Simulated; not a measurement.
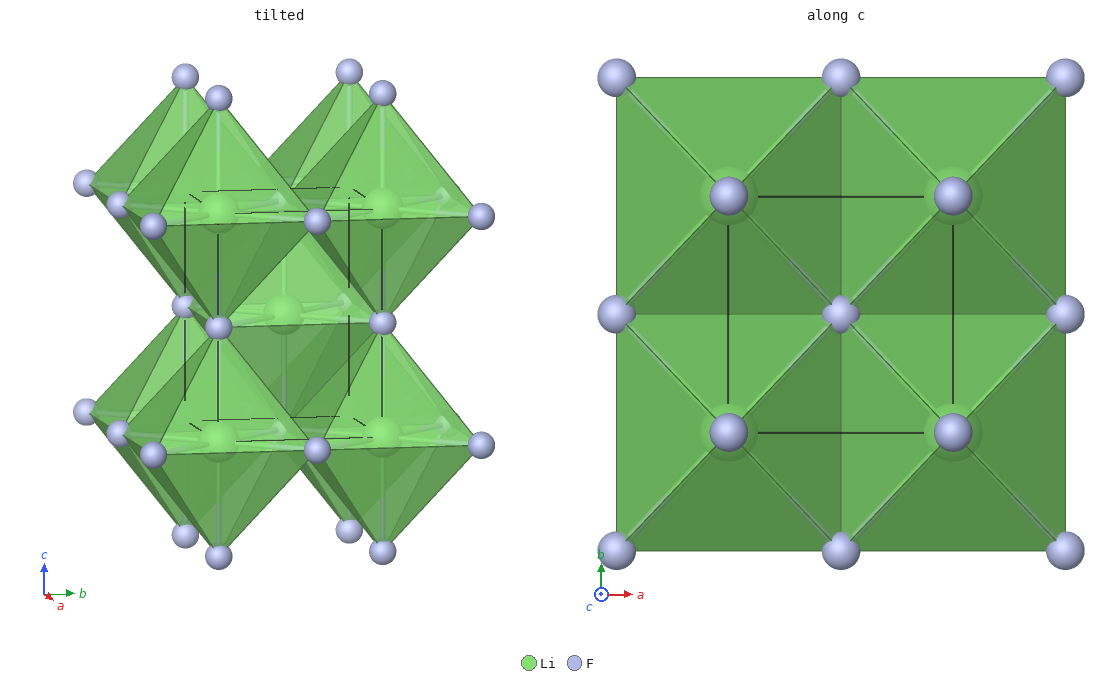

View slightly off an axis and along the c axis, drawn as a polyhedral model. One conventional unit cell is framed, with atoms on its boundary repeated. A few atoms beyond the faces are included.

LiF, space group Immm (No. 71), a = 2.747 Å, b = 2.895 Å, c = 3.990 Å, α = 90.00°, β = 90.00°, γ = 90.00°. The structure comes from a structure type filled with these elements by a generator (whether the compound takes this form wasn't checked). The cell was then strained or its atoms displaced on purpose. A calculation with the program used it as input.

This one geometry was computed with an electronic-structure code (DFT, plane waves, PAW) at three levels of theory: HSE06, r2SCAN and PBE. It was relaxed with r2SCAN and then strained.

> Which level gives the highest pressure at this volume, and what does that say about its equilibrium volume?

Highest: PBE (4.5 GPa), which points to the largest equilibrium volume. Lowest, with the smallest volume: r2SCAN (0.1 GPa). Levels within 0.5 GPa of each other can't be told apart.

> How does the band gap change with the level of theory?

PBE: a gap of 9.19 eV, direct; r2SCAN: a gap of 10.17 eV, direct; HSE06: a gap of 11.52 eV, direct.

> Collect the results in a table.

| level | cutoff (eV) | k-mesh of the run's cell | gap (eV) | pressure (GPa) |
| --- | --- | --- | --- | --- |
| HSE06 | 420 | 8×8×8 | 11.52 | 1.3 |
| r2SCAN | 500 | 10×10×10 | 10.17 | 0.1 |
| PBE | 420 | 10×10×10 | 9.19 | 4.5 |

Gaps are taken on the k-mesh, the band path or extra points of each run.

Wall times with 2 atoms in the input: PBE single point, 0.83 s; r2SCAN single point, 1.5 s; HSE06 single point, 16 s. They ran on 4 threads of Arm Neoverse V1. Launch command: `dft run input.yaml --threads 4 --pin off --max-ram 3686MiB --backend cpu --events-out ev --progress --plain --runs-dir out`. The times give a sense of scale, and aren't a controlled comparison. The hosts were shared with other jobs. The program was a development build.
